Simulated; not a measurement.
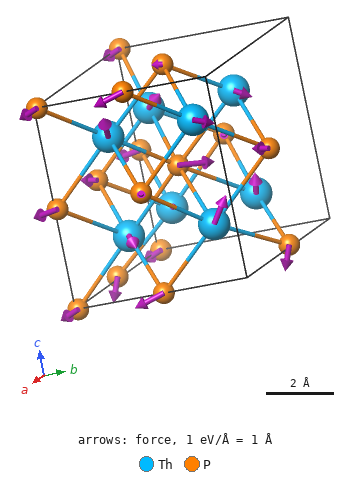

Starting geometry of crystalline ThP (built on the rocksalt type) (coarse preliminary run) with the computed forces as purple arrows. A ball-and-stick model of the cell of the calculation, reduced to other axes, seen slightly off an axis. Lengths and directions refer to the drawn axes.

Case: atoms moved at random (sigma 0.05 Å), then relaxed at fixed volume.

Method: DFT PBE, scalar-relativistic, plane waves, PAW.

Input
```yaml
crystal:
  lattice:
    - [0.0, 5.8569646048, 5.8569646048]
    - [5.8569646048, 0.0, 5.8569646048]
    - [5.8569646048, 5.8569646048, 0.0]
  atoms:
    - { symbol: Th, position: [0.2596846681, 0.2501336724, 0.2428587047] }
    - { symbol: P, position: [0.0141569281, -0.0071681669, -0.0025766212] }
    - { symbol: Th, position: [0.2485865171, 0.2609533087, 0.7449864654] }
    - { symbol: P, position: [0.0056812335, 0.000465861, 0.4946861934] }
    - { symbol: Th, position: [0.2476310656, 0.7605912812, 0.2506568735] }
    - { symbol: P, position: [0.0023729287, 0.4972283195, 0.0123512502] }
    - { symbol: Th, position: [0.2462903463, 0.760302473, 0.7424882951] }
    - { symbol: P, position: [0.0159742432, 0.4878579056, 0.4960829759] }
    - { symbol: Th, position: [0.7504489476, 0.2524891299, 0.2359779684] }
    - { symbol: P, position: [0.5053188599, 0.0027093269, -0.0080765207] }
    - { symbol: Th, position: [0.7444604334, 0.2492801028, 0.751584638] }
    - { symbol: P, position: [0.5030177186, -0.0020259738, 0.5000745523] }
    - { symbol: Th, position: [0.7503847356, 0.759652576, 0.2385497864] }
    - { symbol: P, position: [0.5103476492, 0.5022079988, -0.0019667768] }
    - { symbol: Th, position: [0.7482169751, 0.7451524334, 0.7521813212] }
    - { symbol: P, position: [0.4867151273, 0.4967032469, 0.4981215394] }
basis:
  ecutwfc: 420
  ecutrho_ratio: 4
kpoints:
  mp_grid: { grid: [4, 4, 4] }
hamiltonian:
  xc: pbe
scf:
  occupations: { method: gaussian, width: 0.05 }
output:
  forces: true
  stress: true
  eigenvalues: true
relax:
  f_tol: 0.02
  max_steps: 80
  cell: { stress_tol: 0.2, fix: [volume] }
```

Command:
```bash
dft run input.yaml --threads 2 --pin off --max-ram 2662MiB --backend cpu --events-out ev --progress --plain --runs-dir out
```

What follows when this structure is relaxed?

Answer. It isn't relaxed: the largest force vector, on P16, is 1.26 eV/Å. The atoms end up moving mostly along the starting forces (cosine between the two patterns 0.91). The largest move relative to the cell is that of P16, 0.15 Å roughly along [−3 2 0]. By element the largest moves are P 0.15 Å, Th 0.09 Å. The drawn cell changes at constant volume: a 8.283 → 8.281 Å (0.0 %), b 8.283 → 8.287 Å (0.0 %), c unchanged at 8.283 Å. Near-neighbour distances that change, for instance: Th13–P16 3.085 → 2.928 Å, Th3–P16 2.777 → 2.928 Å, P8–Th13 3.065 → 2.929 Å, Th9–P14 2.801 → 2.930 Å. Bond angles that change, for instance: Th7–P6–Th9 173.0° → 179.9°, P6–Th9–P12 173.8° → 179.9°, Th7–P2–Th9 174.4° → 180.0°. The space group (tolerance 0.01 Å) goes from P1 (No. 1) to Fm-3m (No. 225). After 2 accepted moves (3 points after the start) the energy has fallen by 0.468 eV per cell of the calculation. Largest force component: 1.1 eV/Å at the start, 0.0095 eV/Å at the end. The pressure goes from 0.56 to 0.05 GPa. The SCF was repeated once at an unchanged geometry on a basis and grid sized afresh for the cell, which shifted the energy by less than 0.05 meV per cell of the calculation at most.

The PBE fixed-volume relaxation behind this (16 atoms in its input) needed 13 min on 2 threads (processor not recorded). The program was a development build.
